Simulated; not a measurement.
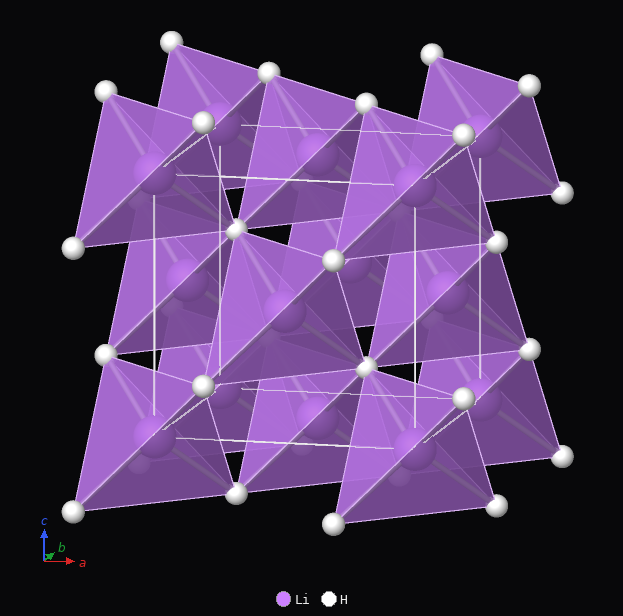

Structure drawing (polyhedral), viewed slightly off an axis. The conventional unit cell is outlined; an atom on or near a face, edge or corner is repeated at each equivalent position. A few atoms beyond the faces are included.

LiH, zinc blende (sphalerite type), space group F-43m (No. 216), a = 4.434 Å, b = 4.434 Å, c = 4.434 Å, α = 90.00°, β = 90.00°, γ = 90.00°. The initial geometry was a structure type filled with these elements by a generator (whether the compound takes this form wasn't checked). The cell was then strained or its atoms displaced on purpose. It went into a calculation with the program.

This one geometry was computed with an electronic-structure code (DFT, plane waves, PAW) at three levels of theory: r2SCAN, PBE and HSE06. It was relaxed with r2SCAN and then strained.

> How does the band gap change with the level of theory?

PBE: a gap of 4.06 eV, indirect; r2SCAN: a gap of 4.57 eV, indirect; HSE06: a gap of 5.09 eV, indirect.

> Collect the results in a table.

| level | cutoff (eV) | k-mesh of the run's cell | gap (eV) | pressure (GPa) |
| --- | --- | --- | --- | --- |
| r2SCAN | 500 | 10×10×10 | 4.57 | -2.2 |
| PBE | 420 | 10×10×10 | 4.06 | -2.3 |
| HSE06 | 420 | 8×8×8 | 5.09 | -2.6 |

Gaps are taken on the k-mesh or band path of each run.

Wall time of the runs with 2 atoms in the input: PBE single point, 0.34 s; r2SCAN single point, 0.59 s; HSE06 single point, 9 s. They ran on 4 threads (processor not recorded). Each time covers all that its run computed. The program was a development build.
